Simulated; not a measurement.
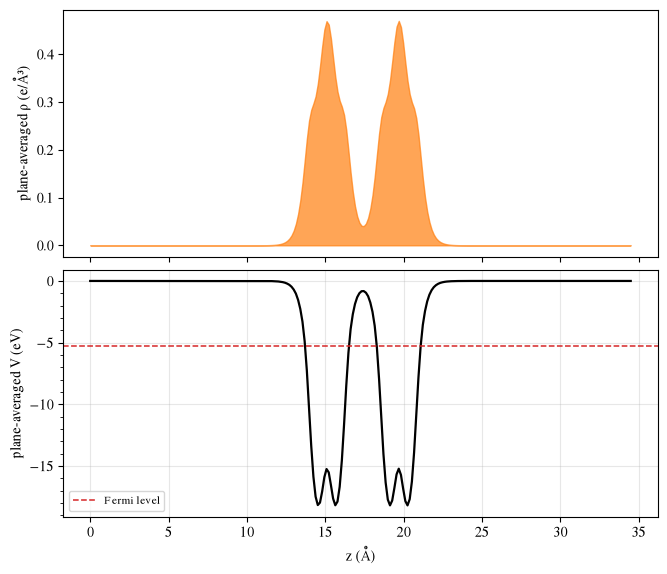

Figure. P. Plane average of the electrostatic potential (local pseudopotential plus Hartree) felt by an electron and of the valence electron density across the slab.

A structure generated by program, which may or may not match a known phase.

These are results of an electronic-structure code, DFT LDA, scalar-relativistic, plane waves, PAW, not measurements.

In a PAW calculation such maps are meaningful between the atoms, not at the nuclei.

> How far above the Fermi level of the calculation is the vacuum level?

5.3 eV. The slab has a gap, so where the Fermi level lies in it, or at its edge, is a convention, and this isn't a work function in the metallic sense.

> What are the slab's thickness and the vacuum gap?

The outermost nuclei are 5.8 Å apart, in 4 atomic planes; the rest of the cell's height, 28.8 Å, is vacuum.

Time and hardware: the LDA single point behind this (4 atoms in its input) took 72 s (wall time) on one thread of Arm Neoverse V1, with a peak memory of 0.44 GiB. The host was shared, and the program was a development build.
